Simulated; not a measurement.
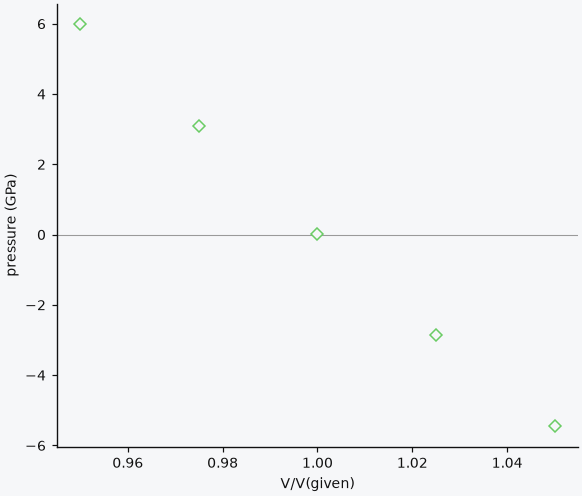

The picture above shows the pressure against V/V(given) for CoO, space group F-43m (No. 216) (cell built by us, not taken from a database).

The given structure:
```yaml
crystal:
  lattice:
    - [0.00000, 2.24956, 2.24956]
    - [2.24956, 0.00000, 2.24956]
    - [2.24956, 2.24956, 0.00000]
  atoms:
    - { symbol: Co, position: [0.00000, 0.00000, 0.00000] }
    - { symbol: O, position: [0.25000, 0.25000, 0.25000] }
```

How it was computed, with an electronic-structure code: periodic Kohn-Sham DFT of a crystal at fixed atoms, scaled to the stated factor times the given cell; pressure positive in compression. Level: PBE, collinear spin. The state reached is ferromagnetic.

- method: frozen-core PAW
- relativity: scalar
- k mesh: 13×13×13
- occupations: Fermi–Dirac
- smearing width: 0.05 eV
- wave cutoff: 420 eV
- PAW set: soft_2

V(given) is 11.38 Å³/atom.

From this curve and the settings, what does the calculation give for the cell moment at the same points?

The cell moment rises from 2.488 μB at V/V(given) 0.950 to 2.889 μB at 1.050.

```json
{"V/V(given)": "0.950", "cell moment (μB)": "2.488"}
{"V/V(given)": "0.975", "cell moment (μB)": "2.655"}
{"V/V(given)": "1.000", "cell moment (μB)": "2.754"}
{"V/V(given)": "1.025", "cell moment (μB)": "2.830"}
{"V/V(given)": "1.050", "cell moment (μB)": "2.889"}
```

Note: semilocal functional can close the gap of open d or f salts; the moment on Co can depend on the start.

Time and hardware: 5 timed runs behind this (inputs of 2 atoms) took 13 to 32 s of wall time each (median 14 s), on one thread (processor not recorded). The program was a development build.
